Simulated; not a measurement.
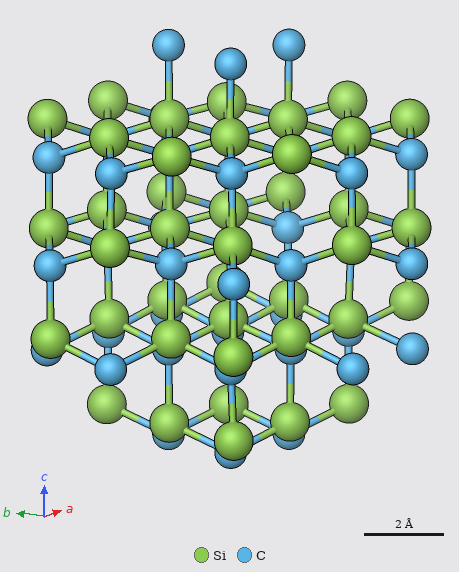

A defect cell of composition Si46C48 (cell charge −1), before the relaxation. Style: ball-and-stick. Shown: the atoms within 5.8 Å of the atom that moves most (axes of the cell of the calculation (origin shifted)), from a free direction.

All numbers below come from DFT, PBEsol, PAW, plane waves.

(plane-wave cutoff 420 eV; k-point mesh 1 × 1 × 1; mesh shifted by (0.25, 0.25, 0.25); collinear spin; atoms relaxed in a fixed cell; force threshold 0.03 eV/Å; at most 80 steps)

```xyz
94
Lattice="9.2342 0.0000 0.0000 0.0000 10.6627 0.0000 0.0000 0.0000 10.0759" Properties=species:S:1:pos:R:3 pbc="T T T"
Si    0.0167    0.0111    5.0431
Si    3.0698    0.0118    5.0416
Si    1.5409    2.6720    5.0695
Si    0.0128    5.3005    5.0628
Si    6.1748   10.6574    5.0300
Si    4.6195    2.6415    5.0378
Si    1.5342    7.9812    5.0387
Si    7.6944    2.6499    5.0267
Si    6.1748    5.3377    5.0394
Si    4.6507    7.9960    5.0311
Si    7.6592    8.0046    5.0191
Si    9.2164    1.8027    2.5273
Si    1.5208    4.4337    2.5338
Si    9.2312    7.0944    2.4972
Si    6.1254    1.8215    2.5106
Si    4.6129    4.4870    2.5155
Si    3.0778    7.1279    2.5081
Si    1.5697    9.7709    2.5384
Si    7.6864    4.4170    2.5031
Si    6.1655    7.0837    2.5450
Si    4.6210    9.7706    2.5404
Si    7.6819    9.7520    2.5057
Si    1.5087    0.8782    7.5746
Si    9.2223    3.5623    7.5976
Si    4.6415    0.8496    7.5588
Si    3.0776    3.5360    7.5804
Si    1.5510    6.2419    7.5568
Si    9.2158    8.8967    7.5481
Si    7.7060    0.9215    7.5666
Si    6.1535    3.5471    7.5464
Si    4.6063    6.2410    7.5341
Si    3.0878    8.8600    7.5579
Si    7.6784    6.2129    7.5411
Si    6.1159    8.8671    7.5173
Si    0.0164   10.6579    0.0082
Si    3.0692    0.0116    0.0018
Si    1.5243    2.6838    0.0002
Si    0.0328    5.2862    0.0005
Si    6.1550    0.0103    0.0288
Si    4.6313    2.6665    0.0231
Si    3.0852    5.3359    0.0125
Si    1.5559    8.0145   10.0678
Si    7.7040    2.6623   10.0658
Si    6.1682    5.3248   10.0735
Si    4.6160    7.9752   10.0700
Si    7.7217    7.9974   10.0302
C     9.1951    0.0305    1.8978
C     3.0914   10.6395    1.8790
C     1.5579    2.6522    1.8562
C     9.2214    5.3467    1.8657
C     6.1507   10.6385    1.8803
C     4.6188    2.6130    1.8995
C     3.0892    5.3149    1.9129
C     1.5267    8.0176    1.9058
C     7.6988    2.6911    1.8805
C     6.1484    5.3317    1.8961
C     4.6159    7.9994    1.8703
C     7.6990    8.0070    1.8612
C     9.2159   10.6507    6.8896
C     3.0498    0.0053    6.9148
C     1.5355    2.6731    6.9325
C     0.0346    5.3435    6.9282
C     6.1631    0.0357    6.9358
C     4.6250    2.6433    6.9405
C     3.0922    5.2984    6.9182
C     1.5200    7.9956    6.9327
C     7.6531    2.6335    6.9398
C     6.1650    5.3360    6.8939
C     4.6290    7.9930    6.9199
C     7.6995    7.9855    6.9440
C     9.2239    1.7629    4.4151
C     3.0882    1.7811    4.4188
C     1.5233    4.4403    4.3899
C     0.0081    7.0977    4.4353
C     6.1036    1.7524    4.4123
C     4.6285    4.4073    4.4317
C     3.1060    7.0649    4.3823
C     1.5400    9.8067    4.3997
C     7.7106    4.4207    4.3829
C     6.1406    7.0955    4.4152
C     4.5763    9.8292    4.4337
C     7.6711    9.7600    4.4040
C     1.5271    0.8691    9.4401
C     0.0148    3.5944    9.3929
C     4.6184    0.8876    9.4649
C     3.0644    3.5602    9.4338
C     1.5713    6.2264    9.4516
C     9.2278    8.8683    9.4788
C     7.7456    0.8986    9.4264
C     6.1133    3.5334    9.4810
C     4.5926    6.2046    9.4701
C     3.0432    8.8597    9.4753
C     7.7151    6.2203    9.4596
C     6.1890    8.9041    9.4320
```

> Where does the relaxation end?

After 4 geometry steps the energy has fallen by 2.590 eV per cell of the calculation. Largest force component: 2.1 eV/Å at the start, 0.0057 eV/Å at the end. C77 moves most: 0.20 Å roughly along [0 3 −1]. Largest moves by element: C 0.20 Å, Si 0.06 Å. The cell doesn't change. Among the contacts that change: Si16–C52 1.973 → 1.845 Å, Si7–C77 1.934 → 1.844 Å, Si18–C47 1.962 → 1.884 Å, Si10–C77 1.917 → 1.842 Å. Among the angles between lasting bonds that change: C53–Si17–C77 106.2° → 113.9°, Si3–C73–Si4 108.0° → 115.4°, Si27–C65–Si31 106.9° → 113.7°. The program noted that the starting moments weren't kept.

The end point in the same view:

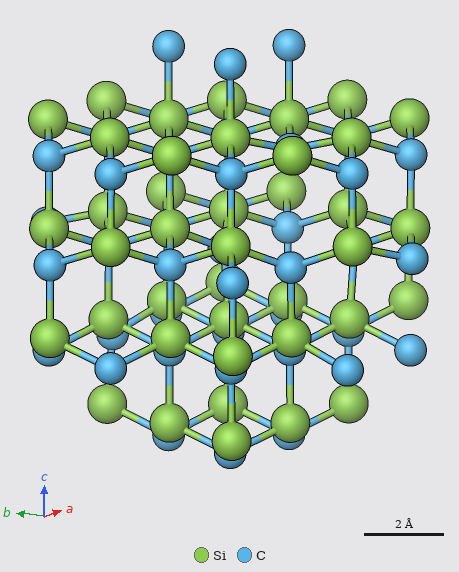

Limits of the set-up: the cell is charged, on a uniform background, and energies carry no finite-size correction.

Timing: the PBEsol relaxation behind this (94 atoms in its input) took 5.2 s (wall time) on one NVIDIA GB200 GPU, with 8 threads of Arm Neoverse V2. Launch command: `dft run in.yaml --threads 8 --pin off --max-ram 118750MiB --runs-dir r --events-out ev --progress --plain --backend cuda --devices 0, --max-vram 170GiB`. The host was shared, and the program was a development build.
